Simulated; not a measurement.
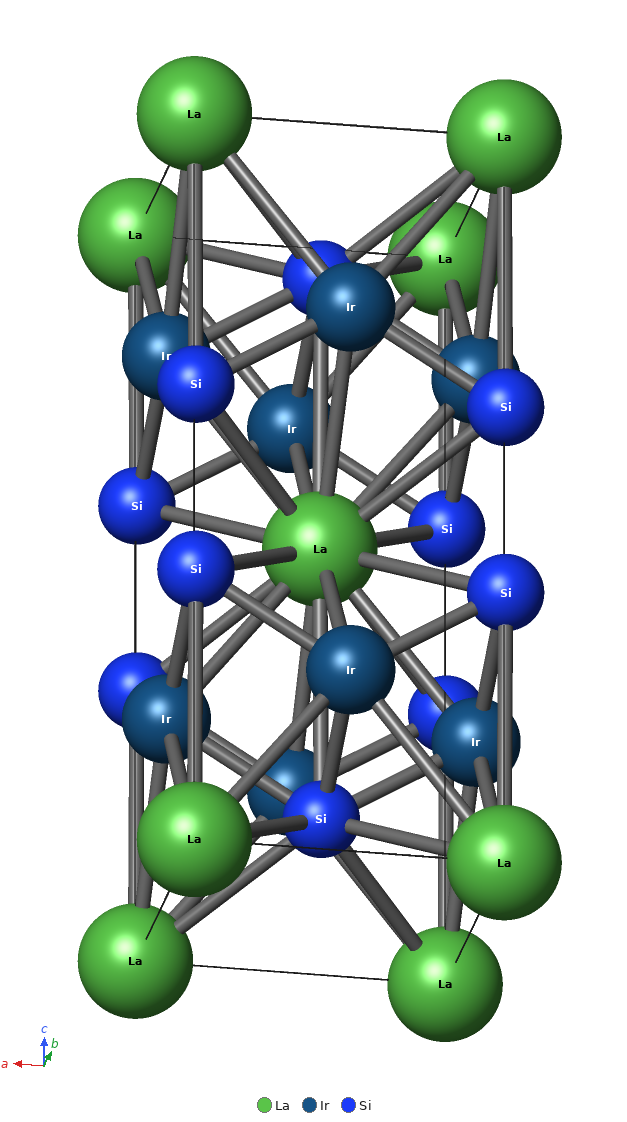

Crystal structure, ball-and-stick style, seen from a general direction. The lines enclose the drawn cell (a repeat of the simulation cell); boundary atoms appear with their images.

Bonds are drawn for Ir–La up to 3.68 Å, Ir–Si up to 3.06 Å, La–Si up to 4.03 Å (cut-off distances).

Question: What is the formula unit?

Answer: LaSi2Ir2. The cell holds 2 La, 4 Si, 4 Ir, counting shared atoms by their share.

Question: What does the coordination shell of La look like?

Answer: Ten Si and eight Ir. Not all metal-metal contacts are counted.

Question: Does the bonding give isolated units, chains, sheets or a framework?

Answer: The bonds build a three-dimensional framework.

Question: From which higher-symmetry structure does this one deviate slightly?

Answer: Strictly the space group is Imm2 (No. 44, within 0.01 Å). It is a distorted form of a body-centred tetragonal structure, space group I4/mmm (No. 139) within 0.25 Å: ThCr₂Si₂ type.

Provenance: a structure type known for this compound. The cell was then strained or its atoms displaced on purpose. It was run through an electronic-structure code as a DFT input.

Time and hardware: a run of the PBE single point behind this (5 atoms in its input) needed 29 s on 4 threads of AMD EPYC (Zen 3), with a peak memory of 0.71 GiB. The command was `dft run input.yaml --threads 4 --pin off --max-ram 8192MiB --backend cpu --events-out ev --progress --plain --runs-dir out`. The host was shared, so the time is rough. The program was a development build.
